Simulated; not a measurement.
## Single-point calculation, with input and output: Ni

The run: single-point calculation of Ni (Fm-3m, 1 atom in the cell). Method and program: DFT, PBE, PAW with the program's default frozen-core files, scalar-relativistic, spin-polarised.

Its volume is 0.91 times that of the source entry. It belongs to a series of runs on one base structure; here: volume scaled by 0.911, to set the pressure. Figures and captions count atoms from 1; the log counts them from 0 in places.

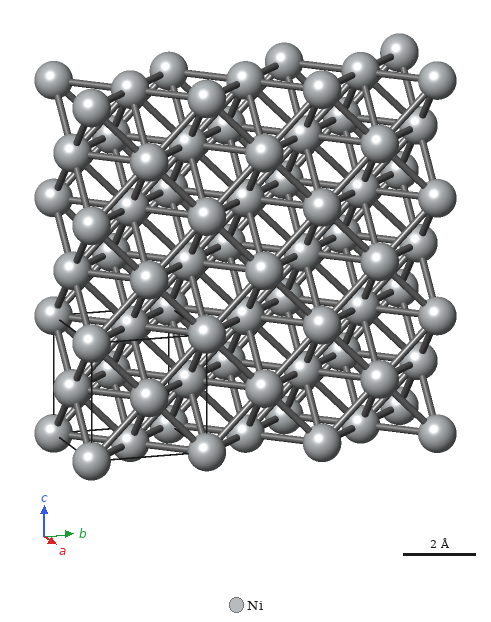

Figure 1. The structure (ball-and-stick view of the cell 4 times as large as that of the calculation, set on its symmetry axes, repeated 1 × 3 × 3, seen slightly off an axis). Near neighbours in the crystal (not all of them lie inside the picture): Ni has 12 Ni at 2.41 Å.

### Input
```yaml
crystal:
  lattice:
    - [0.0, 1.7066035612, 1.7066035612]
    - [1.7066035612, 0.0, 1.7066035612]
    - [1.7066035612, 1.7066035612, 0.0]
  atoms:
    - { symbol: Ni, position: [0.0, 0.0, 0.0], spin: 1.0 }
magnetization:
  spin_polarized: true
kpoints:
  mp_grid: { grid: [19, 19, 19] }
scf:
  occupations: { method: fermi_dirac, width: 0.1 }
hamiltonian:
  xc: pbe
  pseudopotentials: { kind: paw }
output:
  forces: true
  stress: true
  eigenvalues: true
```

Run on 2 threads of Arm Neoverse V1, 24 GiB of memory available, shared host.

Launched with:
```bash
dft run input.yaml --threads 2 --pin off --max-ram 7168MiB --backend cpu --events-out ev --progress --plain --runs-dir out
```

### The program's output
```
Engine: dft, aarch64-unknown-linux-gnu
Pseudopotentials: kind: paw
Pseudopotential: Ni, paw, valence charge 18, recommended cutoff 420 eV (normal), Ni.paw
Functional definition: PBE
  parameter kappa = 0.804
  parameter beta = 0.06672455060314922
  exchange = pbe_x(kappa = kappa, mu = beta*pi^2/3)
  correlation = pbe_c(beta = beta)
Crystal: 1 atoms, lattice volume = 9.941 Å³
Basis set: ecut = 420 eV, 181 PW (Γ), exchange–correlation on 36×36×36 points (8 copies of the dense FFT grid, shifted against one another)
Bands: 14, of which v1, the nominal top of the filled ones, is band 9 counted from 1 (8 counted from 0)
Symmetry: 48 space group operations
Space group: Fm-3m (ITA 225), of the structure as read, at distance tolerance 2.2e-5 Å
Magnetic group: BNS 225.116 (UNI 1618), of the structure as read, at distance tolerance 2.2e-5 Å
k-points: 220 of 6859
Non-local potential: Ni, projectors of the file, l = 0: 3, l = 1: 2, l = 2: 3, l = 3: 1
PAW form: soft (Blöchl's): semilocal exchange-correlation on the pseudo side does not see the compensation charge
PAW one-centre angular grid: Ni, 590 points (default); XC on 64 Gauss nodes
Initial density: superposition of atomic densities (chi_scale 0.1, normalization cell)
Starting moments: Σ|m| = 1 μB on 1 of 1 site
Initial wavefunctions: pseudopotential atomic-orbital guess
Functional: x = pbe(κ = 0.804, μ = 0.2195149727645171), c = pbe(β = 0.06672455060314922)
SCF iter   1: F=—  HF=-5838.892853 eV  |F-HF|=—  |Δ(HF+E_count)|=         —  Δρ=6.72e-2 (↑6.72e-2 ↓6.63e-2)  dr2=1.02e0  dr2_m=1.15e-2  M=0.806 μB ∫|m|=0.860 μB  β_m=0.30  ethr=3.10e-3  ⟨swp⟩=5.3  Hψ=32661  notcnv=0
Mixer restart at iter 1: flushing history
preconditioner: auto → none  [metal: Δε(μ)=0.012 eV  Ē_g=16.921 eV  σ=0.100 eV  W_gap=0.03  n_scr=0 (ndim 8)  ℏωp=37.2 eV  f_vac=0.000  D(μ)=1.36/eV (n_scr^D=14)]
SCF iter   2: F=—  HF=-5838.673070 eV  |F-HF|=—  |Δ(HF+E_count)|=   2.20e-1  Δρ=5.87e-2 (↑3.23e-2 ↓5.87e-2)  dr2=3.49e-1  dr2_m=2.93e-2  M=0.723 μB ∫|m|=0.777 μB  β_m=0.25  ethr=3.10e-3  ⟨swp⟩=2.9  Hψ=14238  notcnv=0  defer=77
SCF iter   3: F=—  HF=-5838.869528 eV  |F-HF|=—  |Δ(HF+E_count)|=   1.96e-1  Δρ=2.68e-2 (↑1.10e-2 ↓2.68e-2)  dr2=2.86e-2  dr2_m=1.85e-2  M=0.730 μB ∫|m|=0.787 μB  β_m=0.51  ethr=1.94e-3  ⟨swp⟩=2.5  Hψ=10706  notcnv=0  defer=77
SCF iter   4: F=—  HF=-5839.534903 eV  |F-HF|=—  |Δ(HF+E_count)|=   6.65e-1  Δρ=2.91e-2 (↑6.68e-3 ↓2.91e-2)  dr2=5.26e-2  dr2_m=1.83e-2  M=0.649 μB ∫|m|=0.719 μB  β_m=0.11  ethr=1.59e-4  ⟨swp⟩=2.4  Hψ=12334  notcnv=0  defer=80
SCF iter   5: F=—  HF=-5839.560906 eV  |F-HF|=—  |Δ(HF+E_count)|=   2.60e-2  Δρ=9.49e-3 (↑9.49e-3 ↓7.78e-3)  dr2=1.20e-3  dr2_m=6.13e-3  M=0.657 μB ∫|m|=0.727 μB  β_m=0.41  ethr=1.59e-4  ⟨swp⟩=2.2  Hψ=11462  notcnv=0  defer=113
SCF iter   6: F=—  HF=-5839.683230 eV  |F-HF|=—  |Δ(HF+E_count)|=   1.22e-1  Δρ=5.29e-3 (↑5.29e-3 ↓3.07e-3)  dr2=3.02e-4  dr2_m=1.57e-3  M=0.598 μB ∫|m|=0.675 μB  β_m=0.71  ethr=6.68e-6  ⟨swp⟩=2.3  Hψ=12675  notcnv=0  defer=119
SCF iter   7: F=—  HF=-5839.684570 eV  |F-HF|=—  |Δ(HF+E_count)|=   1.34e-3  Δρ=3.03e-3 (↑3.03e-3 ↓8.51e-4)  dr2=3.11e-4  dr2_m=3.23e-4  M=0.589 μB ∫|m|=0.667 μB  β_m=0.50  ethr=1.68e-6  ⟨swp⟩=2.2  Hψ=9227  notcnv=0  defer=119
SCF iter   8: F=—  HF=-5839.684456 eV  |F-HF|=—  |Δ(HF+E_count)|=   1.14e-4  Δρ=2.38e-4 (↑2.38e-4 ↓1.02e-4)  dr2=6.23e-6  dr2_m=8.26e-7  M=0.586 μB ∫|m|=0.663 μB  β_m=0.75  ethr=1.68e-6  ⟨swp⟩=1.4  Hψ=6871  notcnv=0  defer=119
SCF iter   9: F=—  HF=-5839.684457 eV  |F-HF|=—  |Δ(HF+E_count)|=   9.40e-7  Δρ=6.30e-5 (↑4.58e-5 ↓6.30e-5)  dr2=6.39e-7  dr2_m=4.49e-8  M=0.586 μB ∫|m|=0.663 μB  β_m=0.87  ethr=3.46e-8  ⟨swp⟩=1.3  Hψ=6638  notcnv=0  defer=119
SCF iter  10: F=—  HF=-5839.684458 eV  |F-HF|=—  |Δ(HF+E_count)|=   8.04e-7  Δρ=1.26e-5 (↑7.59e-6 ↓1.26e-5)  dr2=2.17e-8  dr2_m=9.39e-10  M=0.586 μB ∫|m|=0.663 μB  β_m=0.94  ethr=3.55e-9  ⟨swp⟩=2.2  Hψ=8914  notcnv=0  defer=119
SCF iter  11: F=-5839.684458 eV  HF=-5839.684458 eV  |F-HF|=1.58e-9  |Δ(HF+E_count)|=   2.55e-9  Δρ=4.22e-6 (↑1.87e-6 ↓4.22e-6)  dr2=2.05e-9  dr2_m=1.67e-10  M=0.586 μB ∫|m|=0.663 μB  ethr=1.21e-10  ⟨swp⟩=3.1  Hψ=21208  notcnv=0
SCF 1 converged in 11 iterations: F = -5839.684458 eV  dr2 = 2.05e-9
  greatest PAW one-centre occupation: 1.001 electrons in one spin orbital (limit 2), on the Ni atom at site 0 (counted from 0), in its partial waves of l = 1
```

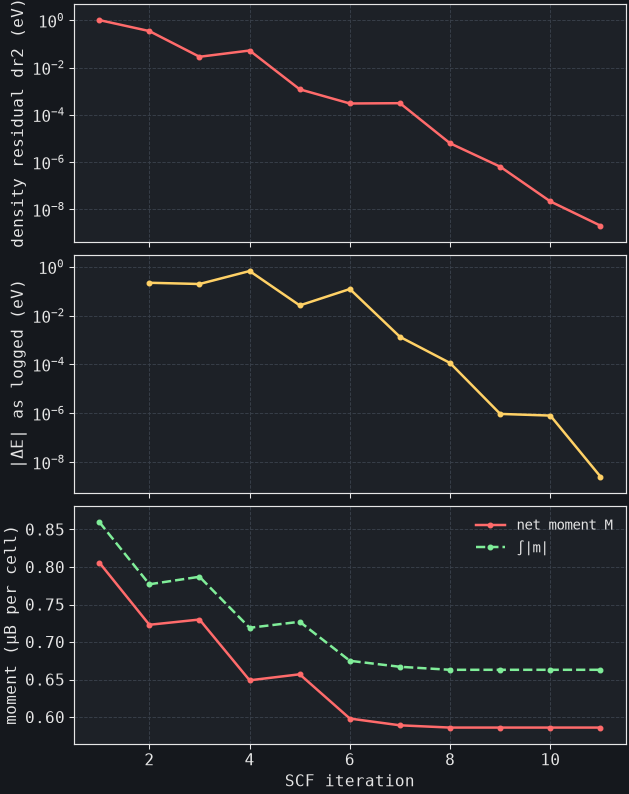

Figure 2. Convergence of the self-consistent field: density residual dr2, size of the energy change and magnetic moment against the SCF iteration. The residual falls almost steadily, with no more than small rises. The net moment goes from 0.8 to 0.6 μB per cell.

```
SCF converged after 11 iterations
Magnetization: 0.5861 μB (9.2930 up, 8.7070 down)
Absolute magnetization: 0.6638 μB (∫|ρ↑−ρ↓|, with the PAW one-centre terms)
Spin contamination: 0.0052 ħ² per cell (⟨S²⟩ above its minimum at these occupations)
Per-site moments (μB) at R_I (Å): [(0.6196759218675578, 0.9955695345103455)]
Free energy (F): -5839.684458 eV
Harris-Foulkes:  -5839.684458 eV  (|F-HF|=1.58e-9)
Internal energy: -5839.633965 eV  (E = F + TS)
E sigma→0 (E₀):  -5839.659212 eV
Entropy (-TS):   -0.050493 eV (-50.493 meV/atom)
Fermi energy:    20.331688 eV
--- Per-component energies (eV) ---
  E_band       = -249.096367
  E_kinetic    = 284.093403
  E_local      = -3287.030246  (includes V_loc(G=0)·N_el)
  E_nonlocal   = 634.825415
  E_hartree    = 1376.586246
  E_xc         = -85.758775
  E_vxc        = -110.653307  (∫ρ·V_xc dr)
  E_paw        = -1628.845385  (= ΣΔE_a)
  E_vpaw       = -523.501497  (= ΣTr[D̂ρ^β])
  E_aug_tail   = 0.000771  (compensation charges beyond the density's cutoff)
  E_ewald      = -3133.505393
  E_smearing   = -0.050493  (= −TS)
  E_closure    = 0.000000  (closes the sum)
  Σ components = -5839.684458   (vs F -5839.684458, Δ=0.00e0)
--- Forces (eV/Å), atoms counted from 1 ---
  atom   1  Ni    -0.00000000    -0.00000000     0.00000000
  max |Σ_I F_I| component: 9.04e-32 eV/Å
--- Stress (GPa, compression-positive) ---
       22.953123       0.000000      -0.000000
        0.000000      22.953123       0.000000
        0.000000      -0.000000      22.953123
  P = ⅓ Tr σ = 22.9531 GPa (229.531 kbar)
--- Band table (eV; the first three rows and the last of 440) ---
  k-point 0 ↑: bands = ["-83.4628", "-43.6738", "-43.6738", "-43.6738", "10.5674", "17.6712", "17.6712", "17.6712", "19.0050", "19.0050", "44.5569", "49.2353", "49.2353", "49.2353"]
  k-point 1 ↑: bands = ["-83.4614", "-43.6821", "-43.6750", "-43.6750", "10.6837", "17.6377", "17.6994", "17.6994", "18.9924", "18.9924", "44.2848", "47.6720", "48.9626", "48.9626"]
  k-point 2 ↑: bands = ["-83.4575", "-43.7063", "-43.6784", "-43.6784", "11.0275", "17.5462", "17.7745", "17.7745", "18.9641", "18.9641", "42.9041", "46.1510", "48.4185", "48.4185"]
  k-point 219 ↓: bands = ["-82.6124", "-43.1213", "-43.1093", "-43.0247", "16.4347", "17.3208", "17.6142", "19.4669", "20.7454", "28.3822", "28.6655", "31.3228", "32.8427", "50.8171"]
```

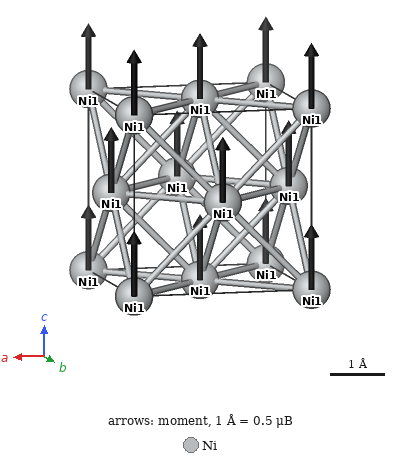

Figure 3. Magnetic moments of the sites as black arrows (ball-and-stick view of the cell 4 times as large as that of the calculation, set on its symmetry axes, seen at an oblique angle; atoms are numbered from 1 in the order of the input); small moments hardly show. The run is collinear, so the axis drawn is arbitrary. Site moments: Ni1 (0.62 μB). They are counted near the atoms and needn't add up to the moment of the cell.

### Summary

- outcome: converged
- space group (tolerance 0.01 Å): Fm-3m (225)
- electrons treated: 18
- free energy: −5839.6845 eV
- Fermi energy: 20.332 eV
- net moment of the cell: 0.59 μB
- integrated absolute moment: 0.66 μB
- pressure: 22.95 GPa
- largest force (length of the vector): under 0.001 eV/Å
- wall time: 4.4 s (CPU time 7.5 s)
- peak memory: 0.32 GiB

### Remarks

The cell is under a pressure of 23 GPa at this level, so it is not at its volume of zero pressure.
